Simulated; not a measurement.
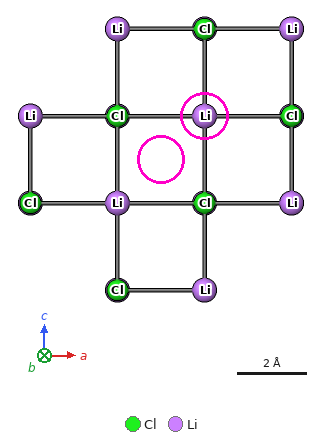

Perfect LiCl. Style: ball-and-stick. Shown: the atoms within 5.4 Å of one point, in a slice 5.0 Å thick across the line of sight, along the b axis.

Theory: DFT, PBEsol, PAW, plane waves. (plane-wave cutoff 420 eV; k-point mesh 1 × 1 × 1; mesh shifted by (0.25, 0.25, 0.25); collinear spin) Fermi-Dirac smearing of 0.01 eV. The axes drawn are those of the host's conventional cell.

A chlorine atom is replaced by lithium and an extra chlorine atom is put between the host's atoms (an interstitial), the two sites 2.2 Å apart at the ringed places, in charge state 0. The supercell has 64 sites, and the atoms are relaxed at the host's cell.

Question: Predict the relaxed surroundings of the defect.

Answer: In the host the Cl atom has 6 Li at 2.53 Å; the Li atom ends with 3 Cl at 2.22 to 2.25 Å, 1 Li at 2.43 Å. The Cl atom starts at a place that has, in the undisturbed host, about 4 Li at 2.19 to 2.20 Å, 4 Cl at 2.19 to 2.20 Å around it and ends with 6 Li at 2.22 to 2.58 Å. Of the host's atoms, a lithium atom moves furthest from its site, by 1.22 Å. The Li atom itself moves about 1.95 Å from where it was put, the exact value depending on how a shift of the host is counted. The Cl atom itself moves about 2.15 Å from where it was put, the exact value depending on how a shift of the host is counted. The cell's net moment is 1.00 μB.

The relaxed defect, seen from the same direction:

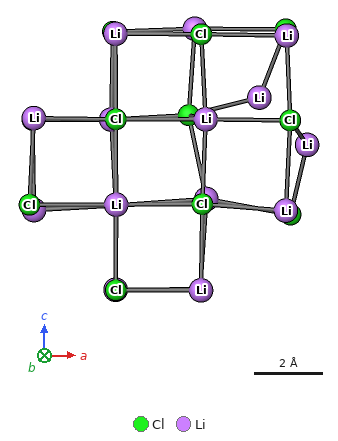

Cost: the PBEsol relaxation behind this (65 atoms in its input) needed 42 s (wall time) on one NVIDIA GB300 GPU, with 8 threads of Arm Neoverse V2. Command: `dft run in.yaml --threads 8 --pin off --max-ram 118750MiB --runs-dir r --events-out ev --progress --plain --backend cuda --devices 0,`. The machine was shared, so the time is rough. The program was a development build.
